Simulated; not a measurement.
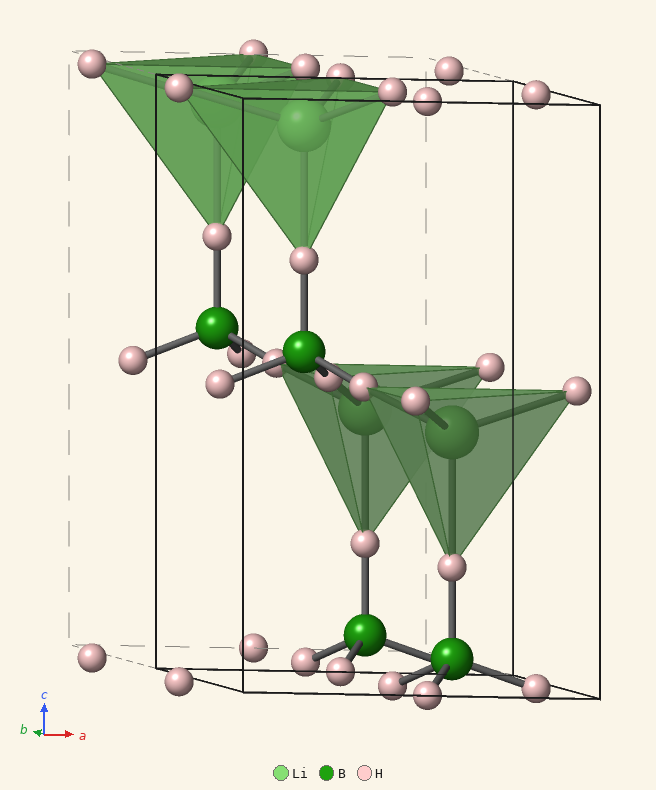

Drawn in the polyhedral manner and seen from a general direction. A 1×2×1 array of cells is drawn; the conventional unit cell has the solid edges. Some neighbours outside the box are added.

LiBH4, space group P6_3mc (No. 186), a = 4.93 Å, b = 4.93 Å, c = 7.88 Å, α = 90.00°, β = 90.00°, γ = 120.00°.

All computed values are from the program, DFT PBE, scalar-relativistic, plane waves, PAW. Settings: cutoff 420 eV, 6×6×4 k-mesh, Gaussian smearing of 0.02 eV, no spin polarisation.

Question: What does the calculation say: metal or gapped?

Answer: An insulator at this level, with a gap of 6.59 eV on the k-mesh (the true edges may lie between mesh points, so the gap can be somewhat smaller).

The initial geometry was a structure type filled with these elements by a generator (whether the compound takes this form wasn't checked). Cell shown after relaxation with the program, DFT PBE, scalar-relativistic, plane waves, PAW.

The PBE cell relaxation behind this (12 atoms in its input) took 4.4 s of wall time on 4 threads of Arm Neoverse V1, with a peak memory of 0.44 GiB. The host was shared with other jobs. The program was a development build.
